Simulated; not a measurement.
Single-point calculation, with input and output: Al₂Ga₃N₅

System: Al₂Ga₃N₅ (R-3m, 10 atoms in the cell).
Method: DFT, PBE, plane waves, PAW, no spin polarisation.

The structure was made by a generator, so it may or may not be a known phase.

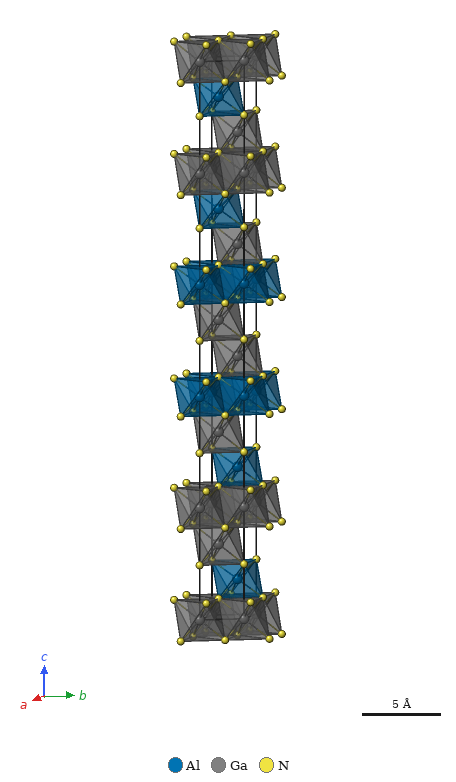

The structure (polyhedral view of the cell 3 times as large as that of the calculation, set on its symmetry axes, seen slightly off an axis; polyhedra are completed across the faces of the cell). An atom can appear more than once, as a periodic image.

Summary:

| quantity | value |
| --- | --- |
| outcome | converged |
| space group (tolerance 0.01 Å) | R-3m (166) |
| electrons treated | 70 |
| free energy | −14348.4829 eV |
| Fermi energy | 12.864 eV |
| gap on the k-point mesh | 1.70 eV |
| pressure | 0.02 GPa |
| largest force (length of the vector) | 0.002 eV/Å |
| hardware | 4 threads of Intel Xeon @ 2.50GHz (Skylake/Cascade Lake), 189 GiB of memory available, shared host |
| wall time | 21 s (CPU time 77 s) |
| peak memory | 0.79 GiB |

Settings noted for this run: scf.n_extra_bands set to 4; scf.occupations.method set to cold (from gaussian); scf.occupations.width set to 0.005 (from 0.02).

The input:
```yaml
crystal:
  lattice:
    - [1.4813948935, 0.8552837406, 12.1058027672]
    - [-1.4813948935, 0.8552837406, 12.1058027672]
    - [0.0, -1.7105674811, 12.1058027672]
  atoms:
    - { symbol: Al, position: [0.3996108658, 0.3996108658, 0.3996108658] }
    - { symbol: Al, position: [0.6003891342, 0.6003891342, 0.6003891342] }
    - { symbol: Ga, position: [0.0, 0.0, 0.0] }
    - { symbol: Ga, position: [0.7991951554, 0.7991951554, 0.7991951554] }
    - { symbol: Ga, position: [0.2008048446, 0.2008048446, 0.2008048446] }
    - { symbol: "N", position: [0.2987022509, 0.2987022509, 0.2987022509] }
    - { symbol: "N", position: [0.7012977491, 0.7012977491, 0.7012977491] }
    - { symbol: "N", position: [0.0978808214, 0.0978808214, 0.0978808214] }
    - { symbol: "N", position: [0.5, 0.5, 0.5] }
    - { symbol: "N", position: [0.9021191786, 0.9021191786, 0.9021191786] }
basis:
  ecutwfc: 420
kpoints:
  mp_grid: { grid: [12, 12, 12] }
hamiltonian:
  xc: pbe
scf:
  occupations: { method: cold, width: 0.005 }
  n_extra_bands: 4
output:
  forces: true
  eigenvalues: true
  stress: true
```

Run as:
```bash
dft run input.yaml --threads 4 --pin off --max-ram 8192MiB --backend cpu --events-out ev --progress --plain --runs-dir out
```

Log:
```
basis.fft_grid_basis auto: the FFT boxes are laid along the combinations [[1, 0, -1], [0, 1, -1], [0, 0, 1]] of the cell's own vectors, 2.963, 2.963 and 12.226 Å long. The dense box has 20×20×90 points. Along the cell's own vectors, as sized, it would have 90×90×90, 20.25 times as many. Of the 12 symmetry operations that the crystal satisfies within crystal.symmetry.tolerance (time reversal apart; of a slab, those that keep its plane) the dense box along the cell's own vectors carries 12, and the one as laid loses 8 of those. basis.fft_grid_basis: typed keeps the cell's own vectors: state it where this run's energies or levels are differenced outside the engine with another run's, or held beside a run that keeps those vectors.
scf.n_extra_bands = 4 over 35 filled bands (N_el = 70.0): the run solves 39 bands
Engine: dft, x86_64-unknown-linux-gnu
Pseudopotentials: kind: paw
Pseudopotential: Al, paw, valence charge 3, recommended cutoff 420 eV (normal), Al.paw
Pseudopotential: Ga, paw, valence charge 13, recommended cutoff 420 eV (normal), Ga.paw
Pseudopotential: N, paw, valence charge 5, recommended cutoff 420 eV (normal), N.paw
Functional definition: PBE
  parameter kappa = 0.804
  parameter beta = 0.06672455060314922
  exchange = pbe_x(kappa = kappa, mu = beta*pi^2/3)
  correlation = pbe_c(beta = beta)
Crystal: 10 atoms, lattice volume = 92.029 Å³
Basis set: ecut = 420 eV, 1763 PW (Γ), FFT grids on a1−a3, a2−a3, a3, exchange–correlation on 40×40×180 points (8 copies of the dense FFT grid, shifted against one another)
Bands: 39, of which v1, the nominal top of the filled ones, is band 35 counted from 1 (34 counted from 0)
Symmetry: 12 space group operations
Space group: R-3m (ITA 166), of the structure as read, at distance tolerance 4.5e-5 Å
k-points: 189 of 1728
Non-local potential: Al, projectors of the file, l = 0: 2, l = 1: 2, l = 2: 1
Non-local potential: Ga, projectors of the file, l = 0: 2, l = 1: 2, l = 2: 3, l = 3: 1
Non-local potential: N, projectors of the file, l = 0: 2, l = 1: 2, l = 2: 1
PAW form: soft (Blöchl's): semilocal exchange-correlation on the pseudo side does not see the compensation charge
PAW one-centre angular grid: Al, 110 points (default); XC on 64 Gauss nodes
PAW one-centre angular grid: Ga, 590 points (default); XC on 64 Gauss nodes
PAW one-centre angular grid: N, 110 points (default); XC on 64 Gauss nodes
Initial density: superposition of atomic densities (neutral atoms: chi_scale 0, normalization atom), corrected by the library's trained network
Initial wavefunctions: pseudopotential atomic-orbital guess
Functional: x = pbe(κ = 0.804, μ = 0.2195149727645171), c = pbe(β = 0.06672455060314922)
SCF iter   1: F=—  HF=-14348.483388 eV  |F-HF|=—  |Δ(HF+E_count)|=         —  Δρ=1.98e-3  dr2=5.24e-3  ethr=1.77e-3  ⟨swp⟩=10.3  Hψ=34071  notcnv=0
preconditioner: auto → Resta (q_TF=auto, 2.607 Å⁻¹)  ε∞=6.0  [insulator: Δε(μ)=1.682 eV  Ē_g=14.512 eV  σ=0.005 eV  W_gap=1.00  n_scr=34 (ndim 8)  ℏωp=32.4 eV  f_vac=0.000  D(μ)=0.00/eV (n_scr^D=0)  ε∞_Penn≈6.0]
SCF iter   2: F=—  HF=-14348.482971 eV  |F-HF|=—  |Δ(HF+E_count)|=   4.16e-4  S|Δr|=    0.00e0  Δρ=1.06e-3  dr2=1.16e-3  ethr=7.49e-6  ⟨swp⟩=3.0  Hψ=16306  notcnv=0
SCF iter   3: F=—  HF=-14348.483069 eV  |F-HF|=—  |Δ(HF+E_count)|=   9.76e-5  S|Δr|=    0.00e0  Δρ=4.26e-4  dr2=1.54e-4  ethr=1.66e-6  ⟨swp⟩=3.2  Hψ=14122  notcnv=0
SCF iter   4: F=—  HF=-14348.483033 eV  |F-HF|=—  |Δ(HF+E_count)|=   3.60e-5  S|Δr|=    0.00e0  Δρ=1.18e-4  dr2=1.26e-5  ethr=2.19e-7  ⟨swp⟩=2.1  Hψ=14463  notcnv=0
SCF iter   5: F=—  HF=-14348.482943 eV  |F-HF|=—  |Δ(HF+E_count)|=   9.02e-5  S|Δr|=    0.00e0  Δρ=4.86e-5  dr2=2.26e-6  ethr=1.80e-8  ⟨swp⟩=2.0  Hψ=13479  notcnv=0
SCF iter   6: F=—  HF=-14348.482942 eV  |F-HF|=—  |Δ(HF+E_count)|=   4.52e-7  S|Δr|=    0.00e0  Δρ=1.39e-5  dr2=1.28e-7  ethr=3.23e-9  ⟨swp⟩=2.0  Hψ=13704  notcnv=0
SCF iter   7: F=-14348.482942 eV  HF=-14348.482942 eV  |F-HF|=3.59e-9  |Δ(HF+E_count)|=   7.41e-9  S|Δr|=    0.00e0  Δρ=3.98e-6  dr2=1.28e-8  ethr=1.43e-10  ⟨swp⟩=4.6  Hψ=28684  notcnv=0
SCF 1 converged in 7 iterations: F = -14348.482942 eV  dr2 = 1.28e-8
  greatest PAW one-centre occupation: 0.997 electrons in one spin orbital (limit 2), on the Ga atom at site 2 (counted from 0), in its partial waves of l = 2
SCF converged after 7 iterations
Stability not checked: this state was not tested for a lower state beside it, because cold or Methfessel-Paxton smearing, or corrected tetrahedra, fill the levels in a way that the test cannot read (fill_not_monotonic; see scf.lower_state_search)
Free energy (F): -14348.482942 eV
Harris-Foulkes:  -14348.482942 eV  (|F-HF|=3.59e-9)
Internal energy: -14348.482942 eV  (E = F + TS)
E sigma→0 (E₀):  -14348.482942 eV
Fermi energy:    12.864054 eV
Step filling:    the computed levels leave a gap of 1.6981 eV = 339.6 smearing widths at the electron count; against every level under it full and every level over it empty, smearing changes F+E_penalty+E_count by +0.00e0 meV and its σ→0 estimate by +0.00e0 meV
--- Per-component energies (eV) ---
  E_band       = 178.430293
  E_kinetic    = 1064.101877
  E_local      = -6776.856175  (includes V_loc(G=0)·N_el)
  E_nonlocal   = 1539.983245
  E_hartree    = 3174.278708
  E_xc         = -589.997255
  E_vxc        = -619.398767  (∫ρ·V_xc dr)
  E_paw        = -7561.677741  (= ΣΔE_a)
  E_vpaw       = -1377.957181  (= ΣTr[D̂ρ^β])
  E_aug_tail   = -0.000207  (compensation charges beyond the density's cutoff)
  E_ewald      = -5198.315393
  E_smearing   = -0.000000  (= −TS)
  E_closure    = -0.000000  (closes the sum)
  Σ components = -14348.482942   (vs F -14348.482942, Δ=0.00e0)
--- Forces (eV/Å), atoms counted from 1 ---
  atom   1  Al     0.00000000     0.00000000     0.00034027
  atom   2  Al     0.00000000    -0.00000000    -0.00034027
  atom   3  Ga     0.00000000    -0.00000000     0.00000000
  atom   4  Ga     0.00000000    -0.00000000    -0.00104827
  atom   5  Ga     0.00000000     0.00000000     0.00104827
  atom   6  N      0.00000000     0.00000000     0.00127097
  atom   7  N      0.00000000    -0.00000000    -0.00127097
  atom   8  N      0.00000000     0.00000000     0.00213620
  atom   9  N     -0.00000000     0.00000000    -0.00000000
  atom  10  N      0.00000000    -0.00000000    -0.00213620
  max |Σ_I F_I| component: 8.67e-19 eV/Å
--- Stress (GPa, compression-positive) ---
        0.025716       0.000000       0.000000
        0.000000       0.025716      -0.000000
        0.000000      -0.000000       0.018488
  P = ⅓ Tr σ = 0.0233 GPa (0.233 kbar)
--- Band table (eV; the first three rows and the last of 189) ---
  k-point 0: bands = ["-5.0899", "-4.3604", "-4.3020", "-2.5643", "-2.5255", "-2.0513", "-2.0513", "-2.0257", "-2.0257", "-2.0233", "-2.0081", "-1.9795", "-1.9611", "-1.9611", "-1.8559", "-1.8559", "-1.8522", "-1.8522", "-1.7803", "-1.7803", "4.5897", "4.7411", "8.5159", "8.6243", "11.2293", "11.2293", "11.3245", "11.3245", "11.7472", "11.7655", "11.7655", "11.8833", "11.8833", "11.9421", "11.9421", "15.1044", "16.9656", "17.3321", "17.3518"]
  k-point 1: bands = ["-4.9696", "-4.2726", "-4.1880", "-2.6697", "-2.5702", "-2.0569", "-2.0489", "-2.0358", "-2.0099", "-1.9836", "-1.9763", "-1.9572", "-1.9463", "-1.9450", "-1.8642", "-1.8556", "-1.8505", "-1.7786", "-1.7185", "-1.6446", "4.6599", "4.8827", "8.3635", "8.6796", "10.6463", "10.8726", "11.0436", "11.1040", "11.1520", "11.2452", "11.5945", "11.6804", "11.7276", "11.8070", "12.0115", "15.6606", "17.2452", "17.7380", "17.8333"]
  k-point 2: bands = ["-4.6197", "-3.9936", "-3.9069", "-2.8047", "-2.6649", "-2.0454", "-2.0195", "-1.9979", "-1.9915", "-1.9694", "-1.9664", "-1.9541", "-1.9093", "-1.9015", "-1.8792", "-1.8616", "-1.8208", "-1.7753", "-1.4099", "-1.2067", "4.8934", "5.2473", "7.8766", "8.4861", "9.3145", "9.7669", "9.9402", "10.3698", "10.6257", "10.7239", "10.8842", "11.4263", "11.4851", "11.7301", "11.9864", "16.6000", "17.4643", "17.8670", "18.5430"]
  k-point 188: bands = ["-4.9216", "-4.8680", "-3.4901", "-3.4636", "-2.0871", "-2.0514", "-2.0514", "-2.0257", "-2.0257", "-2.0197", "-1.9988", "-1.9785", "-1.9611", "-1.9611", "-1.8558", "-1.8558", "-1.8523", "-1.8523", "-1.7804", "-1.7804", "3.9028", "6.3122", "6.5625", "10.5905", "10.6621", "11.2354", "11.2354", "11.3147", "11.3147", "11.8148", "11.8148", "11.8206", "11.8206", "11.9587", "11.9587", "15.7760", "16.1853", "17.1961", "17.5322"]
```

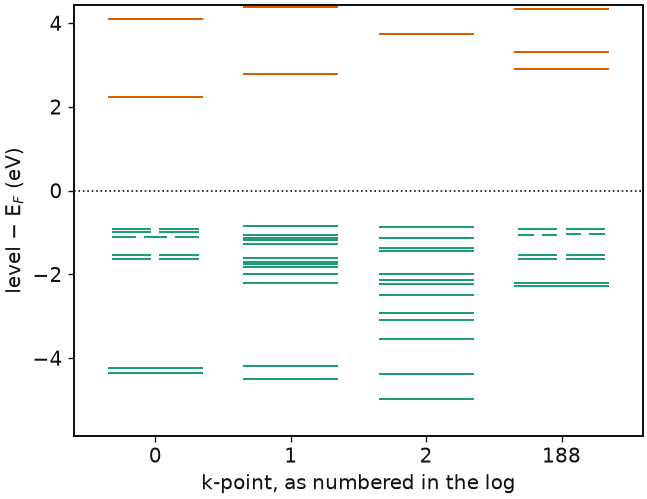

Kohn–Sham levels near the Fermi level (dotted) at the few k-points that the log prints; levels within 0.02 eV of each other stand side by side. Among these points the highest filled and lowest empty levels are 3.09 eV apart; the gap on the full mesh, 1.70 eV, has an edge at a point that isn't printed.
